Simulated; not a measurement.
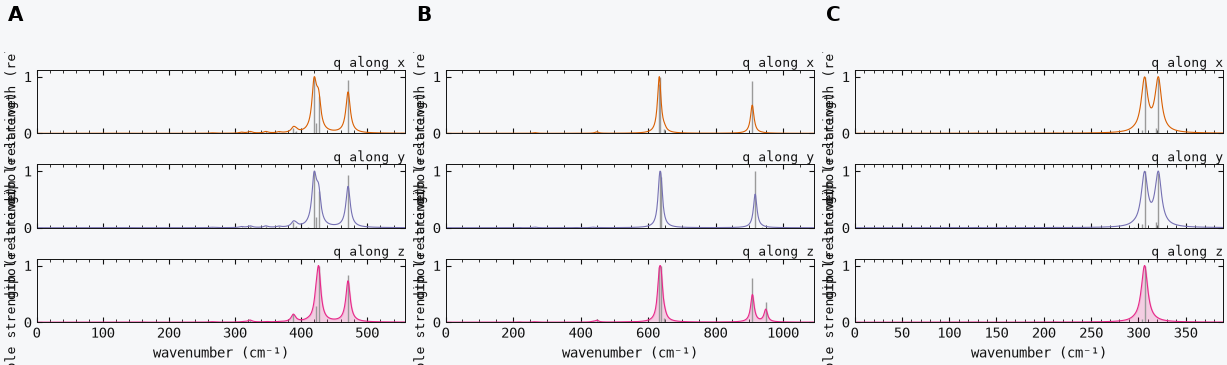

Each panel shows the polar optical modes, transverse and longitudinal, for each direction of approach to the zone centre for one of these solids: Al₅GaP₆, P31m (No. 157), 20.9 Å³/atom; Pd₃PtS₈, P-3m1 (No. 164), 23.5 Å³/atom; ZrTi₂O₆, C2 (No. 5), 21.8 Å³/atom.

Computed with an electronic-structure code: optical phonons of an insulator on the approach to the zone centre along x, y and z with the field of polar modes, imaginary frequencies are negative; plane waves with PAW datasets. Level: PBE, no spin polarisation.

Question: Which panel belongs to which solid?

Answer: A is Al₅GaP₆ (strongest line at 426.7, highest clear line at 471.2 cm⁻¹); B is ZrTi₂O₆ (strongest line at 634.0, highest clear line at 948.9 cm⁻¹); C is Pd₃PtS₈ (strongest line at 306.6, highest clear line at 321.2 cm⁻¹).

For Al₅GaP₆, limits of the calculation: response not fully shown to be converged on the k mesh.

Time and hardware: 3 timed runs behind this (PBE phonon) took 3.9 to 7.4 min of wall time each, on 4 threads of Intel Xeon 6975P-C (Granite Rapids) or Intel Xeon Platinum 8488C (Sapphire Rapids). The hosts were shared, and the program was a development build.
